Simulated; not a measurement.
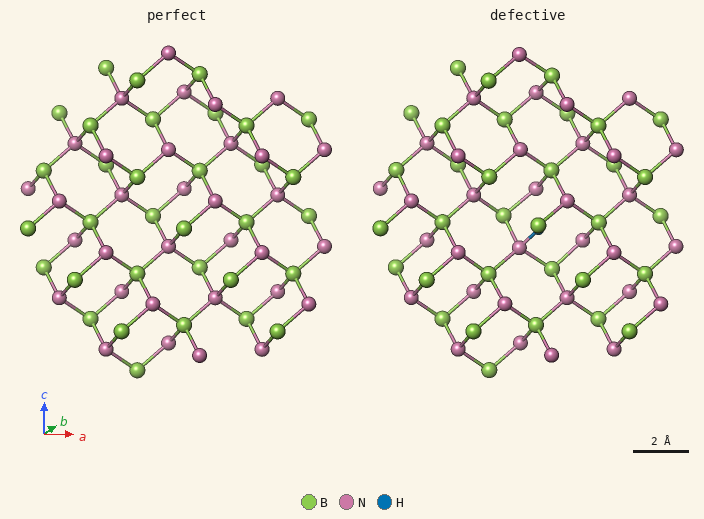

Left: perfect BN. Right: the same region with one point defect, after relaxing the atoms in a supercell of 64 sites. A ball-and-stick model of the atoms within 6.0 Å of one point, in a slice 3.4 Å thick across the line of sight, seen slightly off an axis.

These are results of DFT, PBEsol, PAW, plane waves, not measurements. Settings: plane-wave cutoff 420 eV; k-point mesh 1 × 1 × 1; mesh shifted by (0.25, 0.25, 0.25); no spin polarisation. Fermi-Dirac smearing of 0.01 eV. A uniform background neutralises the charged cell. The axes drawn are those of the host's conventional cell.

> Which defect is it?

An extra hydrogen atom is put between the host's atoms (an interstitial).

The charge state of the cell is +1.

> How does the lattice respond?

The H atom starts at a place that has, in the undisturbed host, about 4 B at 1.56 Å, 6 N at 1.80 Å around it and ends with 1 N at 1.04 Å. Of the host's atoms, a boron atom moves furthest from its site, by 0.34 Å. The H atom itself moves about 1.30 Å from where it was put, the exact value depending on how a shift of the host is counted.

Limits of the set-up: the periodic images lie only 7.2 Å apart, so the values are limited by the cell's size; the cell is charged, on a uniform background, and energies carry no finite-size correction.

The run behind this (65 atoms in its input, 2 SCF iterations) needed 9.1 s of wall time on one NVIDIA GB200 GPU, with 8 threads of Arm Neoverse V2. Launch command: `dft run in.yaml --threads 8 --pin off --max-ram 118750MiB --runs-dir r --events-out ev --progress --plain --backend cuda --devices 0, --max-vram 170GiB`. The machine was shared, so the time is rough. The program was a development build.
